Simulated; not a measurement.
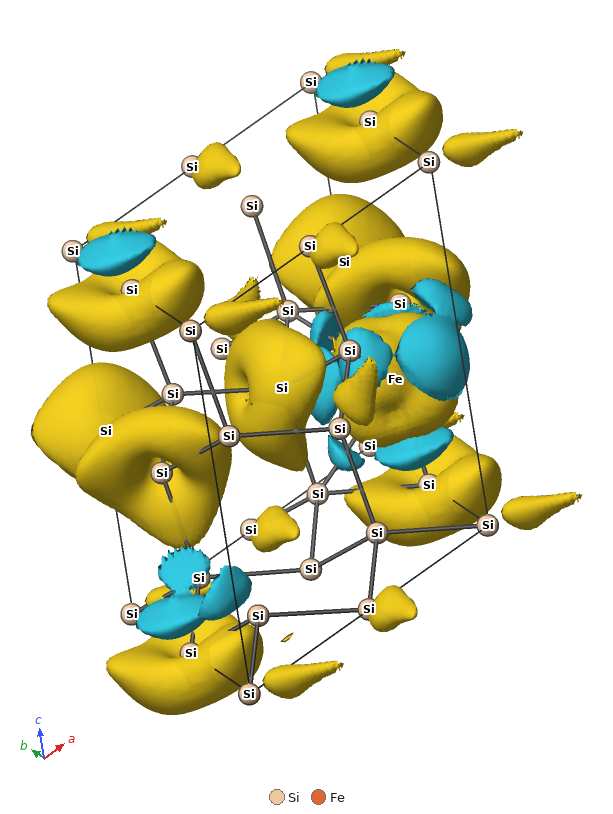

FeSi16 (cell with a defect). Isosurfaces of the magnetisation density (up minus down) at +0.006 (yellow) and −0.006 e/Å³ (cyan), seen slightly off an axis. Sticks mark near contacts.

The SCF solution may not be the lowest one; PAW files of the earlier set (soft_1); spin-polarised.

These are results of an electronic-structure code, DFT PBE, scalar-relativistic, plane waves, PAW, not measurements.

The density is the valence pseudo-density of a PAW calculation; it isn't the true density close to the nuclei.

```
CELL_PARAMETERS angstrom
0.00000 5.43000 5.43000
5.43000 0.00000 5.43000
5.43000 5.43000 0.00000
ATOMIC_POSITIONS crystal
Si 0.99654 0.00550 0.99896
Si 0.12383 0.12159 0.13016
Si 0.00444 0.98485 0.50533
Si 0.12383 0.12158 0.62439
Si 0.99757 0.50327 0.00098
Si 0.12526 0.62991 0.12239
Si 0.99757 0.50326 0.49814
Si 0.12975 0.61057 0.62982
Si 0.49838 0.00563 0.99893
Si 0.62380 0.12751 0.12432
Si 0.49839 0.00564 0.49700
Si 0.62963 0.12134 0.62450
Si 0.49934 0.50077 0.99992
Si 0.62187 0.63000 0.12227
Si 0.50095 0.50292 0.49804
Si 0.62186 0.63001 0.62582
Fe 0.87839 0.36490 0.37833
```

### Where is the spin, and how is it ordered?

The largest spin moments sit on Fe: +1.6 μB in one cell of 17 atoms: a single local moment. The cell of the calculation (17 atoms) carries 2.1 μB of net spin moment.

Time and hardware: the PBE relaxation behind this (17 atoms in its input) took 2.4 min of wall time on 2 threads of Intel Xeon at 2.6 GHz (Ice Lake), with a peak memory of 0.81 GiB. Launch command: `dft run input.yaml --threads 2 --pin off --max-ram 5120MiB --backend cpu --events-out ev --progress --plain --runs-dir out`. The host was shared, and the program was a development build.
